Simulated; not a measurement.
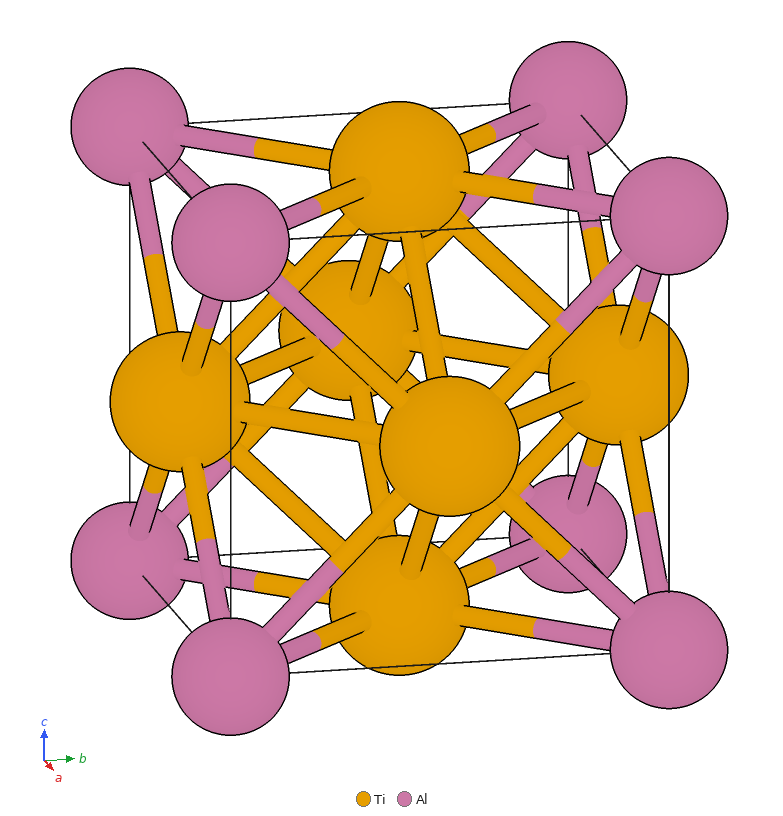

Ball-and-stick representation of a periodic structure, projected slightly off an axis. Thin lines show the conventional unit cell, with boundary atoms drawn in all their periodic places. Cell: a = 4.05 Å, b = 4.05 Å, c = 4.05 Å, α = 90.00°, β = 90.00°, γ = 90.00°.

The model was built from a random cell made by a generator, so it need not be a real form of the compound. Earlier steps of the study may have refined or changed the cell and positions. It was run through an electronic-structure code as a DFT input.

Question: Summary of the structure:

Answer: The structure is one of Ti3Al. Space group: Pm-3m (No. 221). Lattice: primitive cubic. The arrangement is known as Cu₃Au (L1₂) type. There are 4 atoms in the cell: 3 Ti, 1 Al. Ti is coordinated by eight Ti and four Al in a cuboctahedral arrangement (about 2.9 Å to Ti, 2.9 Å to Al). Each Al has twelve Ti in a cuboctahedral arrangement at about 2.9 Å. The bonds build a three-dimensional framework.

The numbers come from DFT r2SCAN, scalar-relativistic, plane waves, PAW, using a kinetic-energy cutoff of 500 eV, a 12×12×12 grid in reciprocal space, Gaussian smearing of 0.1 eV, no spin polarisation.

Question: Does it come out as a metal, or with a gap?

Answer: No gap: in this calculation bands cross the Fermi level.

Question: Predict the Bader charges.

Answer: Ti +0.45 e; Al -1.36 e.

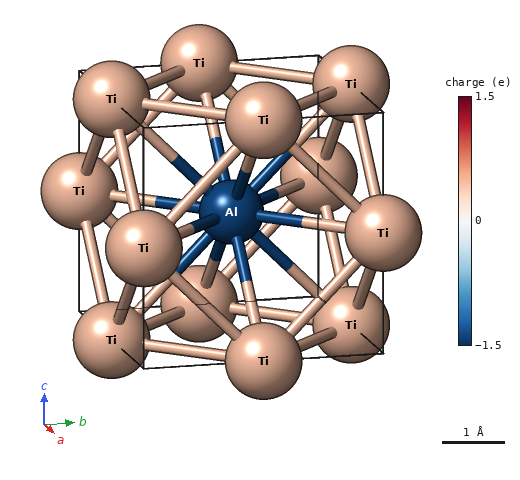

The atoms coloured by those charges. The run's cell of 4 atoms is drawn, so axes and origin can differ from the first picture.

Question: Does this geometry sit at a stationary point of the energy?

Answer: No. All forces vanish to within 0.01 eV/Å. The pressure is -0.9 GPa, so the cell would contract.

The r2SCAN single point behind this (4 atoms in its input) needed 28 s on one thread of Intel Xeon Platinum 8559C (Emerald Rapids), with a peak memory of 0.61 GiB. The command was `dft run input.yaml --threads 1 --pin off --max-ram 2560MiB --backend cpu --events-out ev --progress --plain --runs-dir out`. The host was shared, and the program was a development build.
